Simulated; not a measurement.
**MoSe: single-point calculation**

MoSe (2 atoms in the cell), computed with DFT PBE+U, scalar-relativistic, plane waves, PAW, Ueff = 4.38 eV on Mo d, spin-polarised.

The structure was built on a prototype by a generator; it need not be a known phase. It belongs to a series of runs on one base structure; here: volume fm: 1.1 V/V0. Figures and captions count atoms from 1; the log counts them from 0 in places.

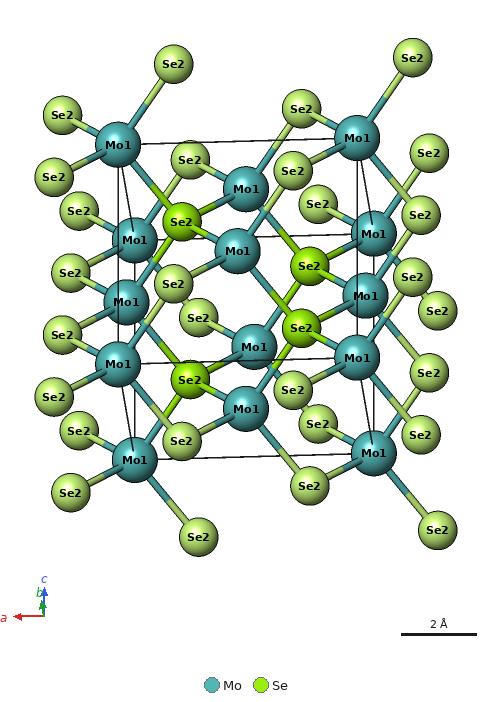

**Figure 1.** The structure (ball-and-stick view of the cell 4 times as large as that of the calculation, set on its symmetry axes, seen at an oblique angle; neighbours outside the cell are drawn fainter; atoms are numbered from 1 in the order of the input). An atom can appear more than once, as a periodic image. Near neighbours in the periodic cell (some may lie outside the picture): Mo has 4 Se at 2.79 Å; Se has 4 Mo at 2.79 Å.

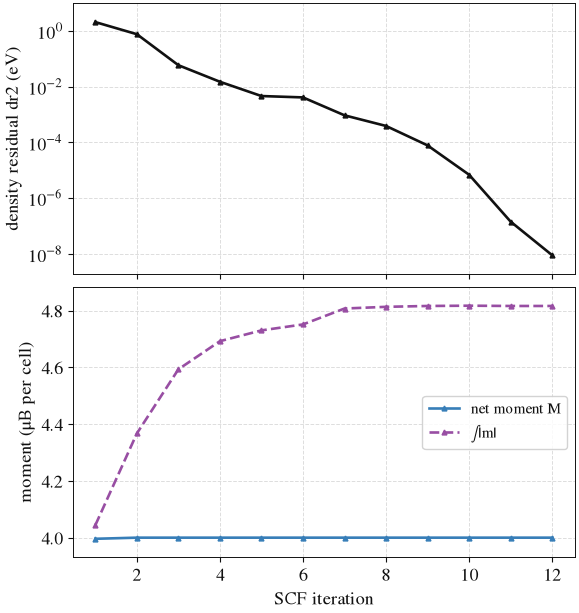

**Figure 2.** Convergence of the self-consistent field: density residual dr2 and magnetic moment against the SCF iteration. The residual falls at every step. The net moment stays at 4.0 μB per cell.

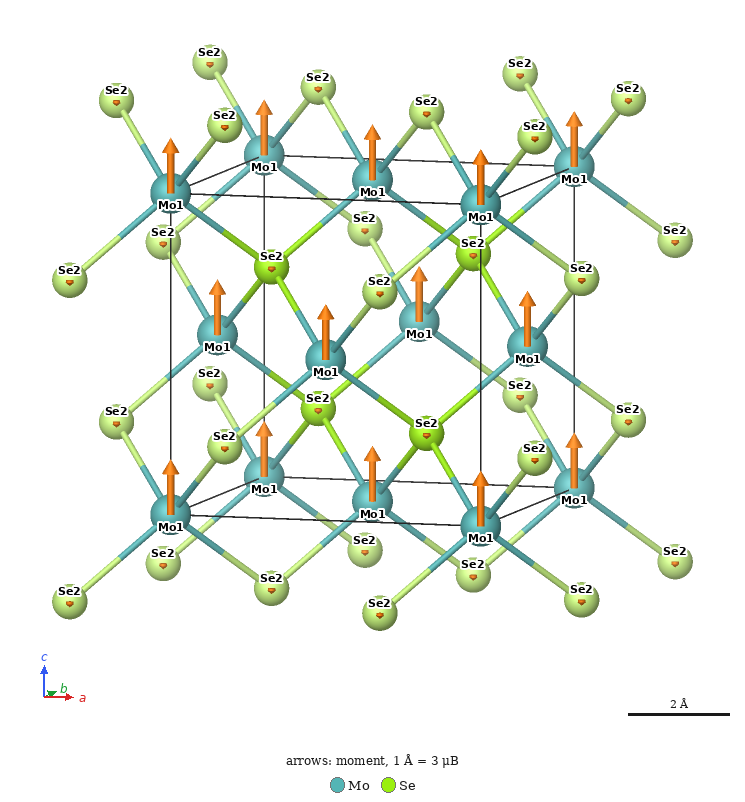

**Figure 3.** Magnetic moments of the sites as orange arrows (ball-and-stick view of the cell 4 times as large as that of the calculation, set on its symmetry axes, seen slightly off an axis; neighbours outside the cell are drawn fainter; atoms are numbered from 1 in the order of the input); small moments hardly show. The run is collinear, so the axis drawn is arbitrary. Site moments: Mo1 (3.35 μB); Se2 (−0.35 μB). They are counted near the atoms and needn't add up to the moment of the cell.

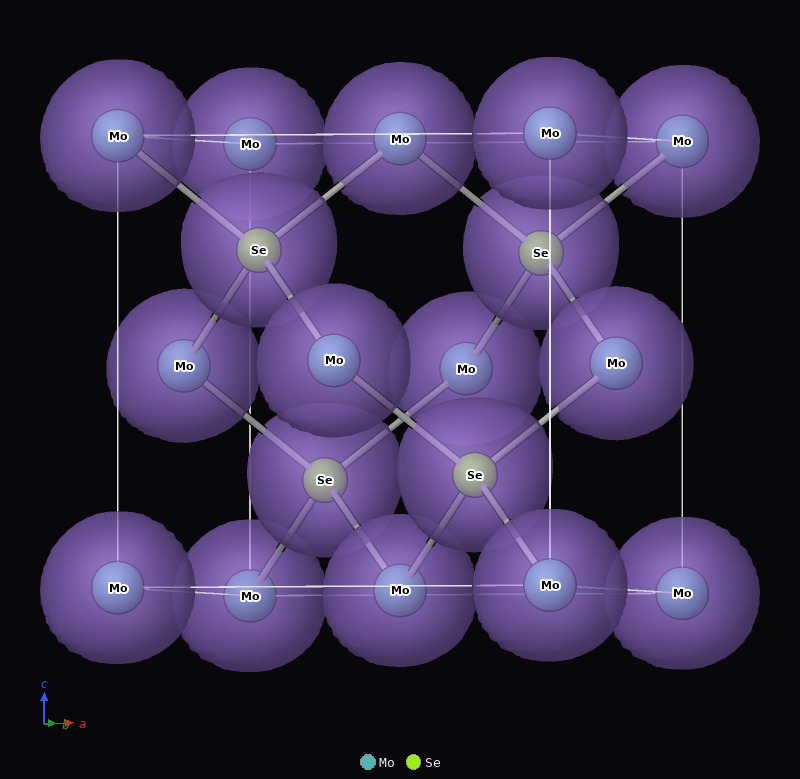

**Figure 4.** Isosurface of the valence pseudo-density at 0.4 e/Å³ (purple), seen at an oblique angle. Sticks mark near contacts. The outline is the cell set on symmetry axes of the magnetic structure. At this value the density breaks into separate islands; it holds about 80 % of the electrons treated as valence (semicore included). It is pinched off along the Mo–Se (2.79 Å) contacts. On the grid the lowest density along these lines, outside the cores, is 0.31 e/Å³ (Mo–Se, 2.79 Å). The plotted fields are those of the smooth pseudo-waves, so they aren't physical inside the PAW spheres.

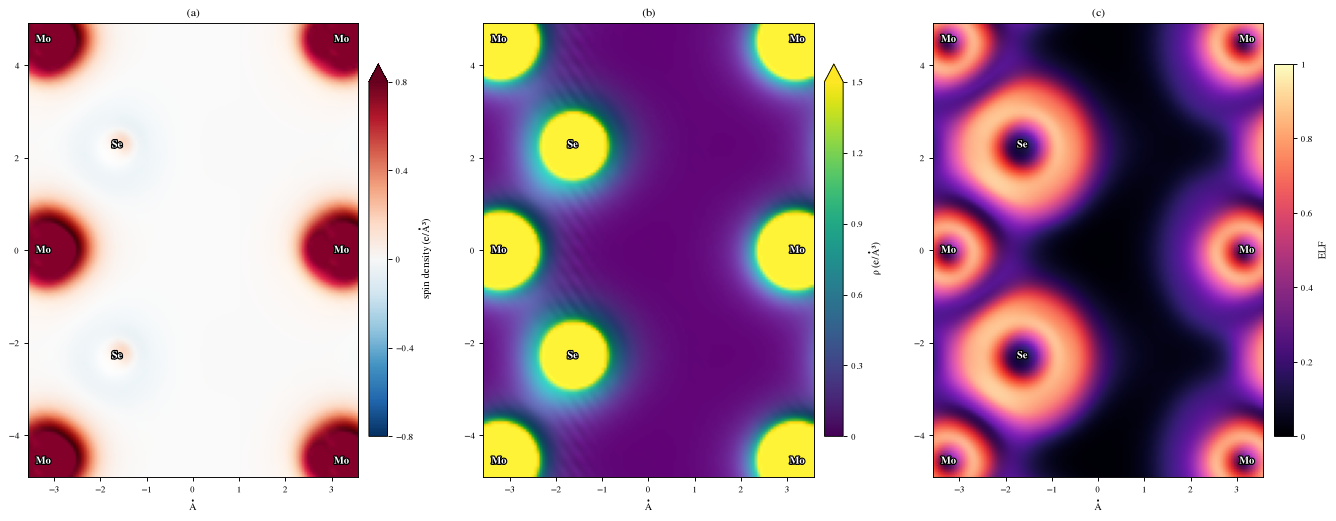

**Figure 5.** (a) spin density; (b) valence electron density; (c) electron localisation function on the (011) plane of the conventional cell of the magnetic structure. The section cuts through Mo and Se sites. Mo–Se (2.79 Å): ρ at the midpoint is about 0.32 e/Å³; the ELF peaks at about 0.80 in the valence shell of Se, 0.9 Å from its nucleus, and drops to about 0.20 between the two atoms. Away from the nuclei the density in this plane falls to 0.007 e/Å³ at its lowest. The strong features right at Mo lie inside the PAW spheres (semicore, d or f shells) and say nothing about bonding. The cell of the calculation (2 atoms) carries 4.0 μB net.

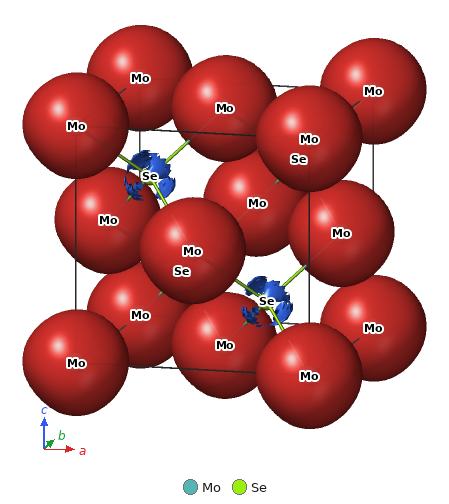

**Figure 6.** Isosurfaces of the spin density (up minus down) at +0.08 (red) and −0.08 e/Å³ (blue), seen slightly off an axis. Sticks mark near contacts. The outline is the cell set on symmetry axes of the magnetic structure. The cell of the calculation (2 atoms) carries 4.0 μB net.

These pictures come from the run below.

Input:
```yaml
crystal:
  lattice:
    - [0.0, 3.2242768696, 3.2242768696]
    - [3.2242768696, 0.0, 3.2242768696]
    - [3.2242768696, 3.2242768696, 0.0]
  atoms:
    - { symbol: Mo, position: [0.0, 0.0, 0.0], spin: 2.0 }
    - { symbol: Se, position: [0.25, 0.25, 0.25] }
basis:
  ecutwfc: 420
kpoints:
  mp_grid: { grid: [12, 12, 12] }
hamiltonian:
  xc: pbe
  hubbard: { sites: [{ species: Mo, l: d, u_eff: 4.38 }] }
scf:
  occupations: { method: gaussian, width: 0.1 }
output:
  forces: true
  stress: true
  eigenvalues: true
  populations: true
  write_density: true
  write_potential: true
  elf: true
  volumetric_format: npy
magnetization:
  spin_polarized: true
```

Command:
```bash
dft run input.yaml --threads 1 --pin off --max-ram 2560MiB --backend cpu --events-out ev --progress --plain --runs-dir out
```

Log:
```
Mo: projections on atomic orbitals take those of the free atom [Ar 3d10] 4s2 4p6 4d5 5s1, of charge +0.00 (hamiltonian.pseudopotentials.projection_atoms); the dataset's partial waves leave at most 6.0e-6 of an orbital's norm unspanned inside its sphere
Se: projections on atomic orbitals take those of the free atom [Ar] 3d10 4s2 4p4, of charge +0.00 (hamiltonian.pseudopotentials.projection_atoms); the dataset's partial waves leave at most 2.3e-6 of an orbital's norm unspanned inside its sphere
Engine: dft, x86_64-unknown-linux-gnu
Pseudopotentials: kind: paw
Pseudopotential: Mo, paw, valence charge 14, recommended cutoff 420 eV (normal), Mo.paw
Pseudopotential: Se, paw, valence charge 16, recommended cutoff 420 eV (normal), Se.paw
Functional definition: PBE
  parameter kappa = 0.804
  parameter beta = 0.06672455060314922
  exchange = pbe_x(kappa = kappa, mu = beta*pi^2/3)
  correlation = pbe_c(beta = beta)
Crystal: 2 atoms, lattice volume = 67.039 Å³
Basis set: ecut = 420 eV, 1363 PW (Γ), exchange–correlation on 64×64×64 points (8 copies of the dense FFT grid, shifted against one another)
Bands: 20, of which v1, the nominal top of the filled ones, is band 15 counted from 1 (14 counted from 0)
Symmetry: 24 space group operations
Space group: F-43m (ITA 216), of the structure as read, at distance tolerance 4.1e-5 Å
Magnetic group: BNS 216.74 (UNI 1576), of the structure as read, at distance tolerance 4.1e-5 Å
k-points: 72 of 1728 (time reversal used)
Non-local potential: Mo, projectors of the file, l = 0: 3, l = 1: 2, l = 2: 2, l = 3: 1
Non-local potential: Se, projectors of the file, l = 0: 2, l = 1: 2, l = 2: 3, l = 3: 1
PAW form: soft (Blöchl's): semilocal exchange-correlation on the pseudo side does not see the compensation charge
PAW one-centre angular grid: Mo, 590 points (default); XC on 64 Gauss nodes
PAW one-centre angular grid: Se, 590 points (default); XC on 64 Gauss nodes
Initial density: superposition of atomic densities (chi_scale 0.1, normalization cell)
Starting moments: Σ|m| = 2 μB on 1 of 2 sites
Initial wavefunctions: pseudopotential atomic-orbital guess
Functional: x = pbe(κ = 0.804, μ = 0.2195149727645171), c = pbe(β = 0.06672455060314922)
SCF iter   1: F=—  HF=-10419.582806 eV  |F-HF|=—  |Δ(HF+E_count)|=         —  Δρ=4.45e-2 (↑2.64e-2 ↓4.45e-2)  dr2=2.05e0  dr2_m=6.06e-1  M=3.996 μB ∫|m|=4.044 μB  β_m=1.00  ethr=3.10e-3  ⟨swp⟩=5.3  Hψ=12208  notcnv=0
preconditioner: auto → Kerker (q_TF=auto, 2.386 Å⁻¹)  [metal: Δε(μ)=0.003 eV  Ē_g=7.458 eV  σ=0.100 eV  W_gap=0.02  n_scr=14 (ndim 8)  ℏωp=15.7 eV  f_vac=0.100  D(μ)=2.39/eV (n_scr^D=14)]
spin=Collinear: Kerker preconditioning applied to the charge; magnetization (m = ρ↑ − ρ↓) channel mixes plain (no charge-response kernel on spin).
SCF iter   2: F=—  HF=-10420.716692 eV  |F-HF|=—  |Δ(HF+E_count)|=    1.13e0  Δρ=1.69e-2 (↑7.88e-3 ↓1.69e-2)  dr2=7.55e-1  dr2_m=2.49e-2  M=4.000 μB ∫|m|=4.367 μB  β_m=1.00  ethr=3.10e-3  ⟨swp⟩=2.2  Hψ=5329  notcnv=0  defer=91
SCF iter   3: F=—  HF=-10420.888741 eV  |F-HF|=—  |Δ(HF+E_count)|=   1.72e-1  Δρ=7.59e-3 (↑7.59e-3 ↓6.47e-3)  dr2=5.84e-2  dr2_m=1.68e-2  M=4.000 μB ∫|m|=4.593 μB  β_m=1.00  ethr=2.52e-3  ⟨swp⟩=2.1  Hψ=4242  notcnv=0  defer=91
SCF iter   4: F=—  HF=-10421.060304 eV  |F-HF|=—  |Δ(HF+E_count)|=   1.72e-1  Δρ=3.35e-3 (↑3.35e-3 ↓1.39e-3)  dr2=1.49e-2  dr2_m=1.86e-3  M=4.000 μB ∫|m|=4.692 μB  β_m=1.00  ethr=1.95e-4  ⟨swp⟩=2.0  Hψ=5503  notcnv=0  defer=91
SCF iter   5: F=—  HF=-10421.155000 eV  |F-HF|=—  |Δ(HF+E_count)|=   9.47e-2  Δρ=1.66e-3 (↑1.66e-3 ↓8.90e-4)  dr2=4.59e-3  dr2_m=3.26e-4  M=4.000 μB ∫|m|=4.730 μB  β_m=0.30  ethr=4.96e-5  ⟨swp⟩=2.4  Hψ=4659  notcnv=0  defer=91
Mixer restart at iter 5: flushing history
spin-set hold released at iteration 5 (site moments contracting): the magnetisation degrees of freedom join the quasi-Newton model from the next iteration; the mixer history was flushed
SCF iter   6: F=—  HF=-10421.205713 eV  |F-HF|=—  |Δ(HF+E_count)|=   5.07e-2  Δρ=1.60e-3 (↑1.60e-3 ↓7.85e-4)  dr2=4.10e-3  dr2_m=4.17e-4  M=4.000 μB ∫|m|=4.751 μB  β_m=0.65  ethr=1.53e-5  ⟨swp⟩=1.6  Hψ=3713  notcnv=0  defer=91
SCF iter   7: F=—  HF=-10421.261877 eV  |F-HF|=—  |Δ(HF+E_count)|=   5.62e-2  Δρ=5.90e-4 (↑5.90e-4 ↓5.33e-4)  dr2=9.35e-4  dr2_m=9.46e-5  M=4.000 μB ∫|m|=4.807 μB  β_m=0.67  ethr=1.37e-5  ⟨swp⟩=2.0  Hψ=4635  notcnv=0  defer=91
SCF iter   8: F=—  HF=-10421.262111 eV  |F-HF|=—  |Δ(HF+E_count)|=   2.34e-4  Δρ=3.18e-4 (↑3.18e-4 ↓2.93e-4)  dr2=3.89e-4  dr2_m=1.83e-5  M=4.000 μB ∫|m|=4.813 μB  β_m=0.83  ethr=3.12e-6  ⟨swp⟩=2.1  Hψ=4644  notcnv=0  defer=91
SCF iter   9: F=—  HF=-10421.262390 eV  |F-HF|=—  |Δ(HF+E_count)|=   2.79e-4  Δρ=1.16e-4 (↑1.16e-4 ↓1.06e-4)  dr2=7.81e-5  dr2_m=4.81e-7  M=4.000 μB ∫|m|=4.816 μB  β_m=0.92  ethr=1.30e-6  ⟨swp⟩=2.0  Hψ=3507  notcnv=0  defer=91
SCF iter  10: F=—  HF=-10421.262475 eV  |F-HF|=—  |Δ(HF+E_count)|=   8.47e-5  Δρ=4.34e-5 (↑4.21e-5 ↓4.34e-5)  dr2=6.94e-6  dr2_m=2.80e-7  M=4.000 μB ∫|m|=4.817 μB  β_m=0.96  ethr=2.60e-7  ⟨swp⟩=2.0  Hψ=3692  notcnv=0  defer=91
SCF iter  11: F=—  HF=-10421.262487 eV  |F-HF|=—  |Δ(HF+E_count)|=   1.20e-5  Δρ=9.43e-6 (↑8.50e-6 ↓9.43e-6)  dr2=1.45e-7  dr2_m=2.09e-8  M=4.000 μB ∫|m|=4.816 μB  β_m=0.98  ethr=2.31e-8  ⟨swp⟩=2.0  Hψ=3655  notcnv=0  defer=91
SCF iter  12: F=-10421.262488 eV  HF=-10421.262488 eV  |F-HF|=1.13e-8  |Δ(HF+E_count)|=   2.72e-7  Δρ=1.92e-6 (↑1.90e-6 ↓1.92e-6)  dr2=9.08e-9  dr2_m=3.17e-10  M=4.000 μB ∫|m|=4.816 μB  ethr=3.33e-10  ⟨swp⟩=11.2  Hψ=19043  notcnv=0
SCF 1 converged in 12 iterations: F = -10421.262488 eV  dr2 = 9.08e-9
  greatest PAW one-centre occupation: 1.000 electrons in one spin orbital (limit 2), on the Se atom at site 1 (counted from 0), in its partial waves of l = 2
SCF converged after 12 iterations
Magnetization: 4.0000 μB (17.0000 up, 13.0000 down)
Absolute magnetization: 4.7941 μB (∫|ρ↑−ρ↓|, with the PAW one-centre terms)
Spin contamination: 0.2868 ħ² per cell (⟨S²⟩ above its minimum at these occupations)
Per-site moments (μB) at R_I (Å): [(3.3498106175115807, 1.1518260921371184), (-0.34933539161826077, 1.1518260921371184)]
Free energy (F): -10421.262488 eV
Harris-Foulkes:  -10421.262488 eV  (|F-HF|=1.13e-8)
Internal energy: -10421.256848 eV  (E = F + TS)
E sigma→0 (E₀):  -10421.259668 eV
Entropy (-TS):   -0.005640 eV (-2.820 meV/atom)
Fermi energy:    6.277866 eV
--- Per-component energies (eV) ---
  E_band       = -663.302227
  E_kinetic    = 556.488939
  E_local      = -4321.848733  (includes V_loc(G=0)·N_el)
  E_nonlocal   = -446.578604
  E_hartree    = 1903.730601
  E_xc         = -284.073518
  E_vxc        = -322.164101  (∫ρ·V_xc dr)
  E_hubbard    = 1.392318  (on-site DFT+U / exact-exchange correction)
  E_vhub       = -7.838654  (the Hubbard potential's part of the band-sum identity)
  E_paw        = -5115.453321  (= ΣΔE_a)
  E_vpaw       = 71.176029  (= ΣTr[D̂ρ^β])
  E_aug_tail   = -0.000540  (compensation charges beyond the density's cutoff)
  E_ewald      = -2714.913991
  E_smearing   = -0.005640  (= −TS)
  E_closure    = 0.000000  (closes the sum)
  Σ components = -10421.262488   (vs F -10421.262488, Δ=0.00e0)
--- Forces (eV/Å), atoms counted from 1 ---
  atom   1  Mo     0.00000000    -0.00000000     0.00000000
  atom   2  Se    -0.00000000    -0.00000000    -0.00000000
  max |Σ_I F_I| component: 9.02e-17 eV/Å
--- Stress (GPa, compression-positive) ---
       -3.449698      -0.000000       0.000000
       -0.000000      -3.449698      -0.000000
        0.000000      -0.000000      -3.449698
  P = ⅓ Tr σ = -3.4497 GPa (-34.497 kbar)
--- Band table (eV; the first three rows and the last of 144) ---
  k-point 0 ↑: bands = ["-54.9423", "-41.1488", "-41.1488", "-41.1488", "-41.1457", "-41.1457", "-29.1744", "-29.1744", "-29.1744", "-6.3119", "2.0271", "2.0271", "2.0271", "3.3757", "3.3757", "6.6450", "7.8863", "7.8863", "7.8863", "12.4892"]
  k-point 1 ↑: bands = ["-54.9423", "-41.1488", "-41.1488", "-41.1487", "-41.1457", "-41.1457", "-29.1749", "-29.1745", "-29.1745", "-6.2991", "2.0102", "2.0486", "2.0486", "3.3719", "3.3719", "6.6285", "7.8196", "7.8196", "7.8630", "12.3238"]
  k-point 2 ↑: bands = ["-54.9423", "-41.1488", "-41.1488", "-41.1487", "-41.1456", "-41.1456", "-29.1764", "-29.1747", "-29.1747", "-6.2647", "1.9877", "2.1028", "2.1028", "3.3732", "3.3732", "6.3822", "7.6314", "7.6314", "7.9877", "12.0257"]
  k-point 71 ↓: bands = ["-52.5721", "-41.2053", "-41.2053", "-41.2053", "-41.2030", "-41.2030", "-26.5334", "-26.5301", "-26.5289", "-6.1983", "3.1887", "3.4341", "3.8345", "9.0490", "9.8000", "10.5899", "10.5983", "11.2389", "13.0553", "13.0849"]
Occupation matrices written to [file]
--- Löwdin populations: 2 sites ---
  site symbol       q [e]    m [muB]
     0     Mo     13.3660     4.4105
     1     Se     16.5183    -0.4908
  spilling = 0.003856 (of n_electrons = 30.000000)
```

File populations.tsv:
```
# site	symbol	l	j	q_up	q_dn
# orbitals = lowdin
# n_electrons = 30.000000
# spilling = 0.003856
# projection_atom_Mo: [Ar 3d10] 4s2 4p6 4d5 5s1
# projection_atom_Se: [Ar] 3d10 4s2 4p4
0	Mo	0_4S	-	0.996181	0.996317
0	Mo	0_5S	-	0.318789	0.207321
0	Mo	1_4P	-	2.997217	2.998201
0	Mo	2_4D	-	4.576061	0.275897
1	Se	0_4S	-	0.940332	0.912035
1	Se	1_4P	-	2.073442	2.592644
1	Se	2_3D	-	4.999982	4.999893
```

Summary:

```csv
quantity,value
outcome,converged
space group (tolerance 0.01 Å),F-43m (216)
electrons treated,30
free energy,−10421.2625 eV
Fermi energy,6.278 eV
gap on the k-point mesh,none (metallic)
net moment of the cell,4.00 μB
integrated absolute moment,4.79 μB
pressure,−3.45 GPa
largest force (length of the vector),under 0.001 eV/Å
hardware,"1 thread of Intel Xeon @ 2.90GHz (Ice Lake), 16 GiB of memory available, shared host"
wall time,19 s
peak memory,0.61 GiB
```

Remarks:

The electronic state found may not be the lowest one.
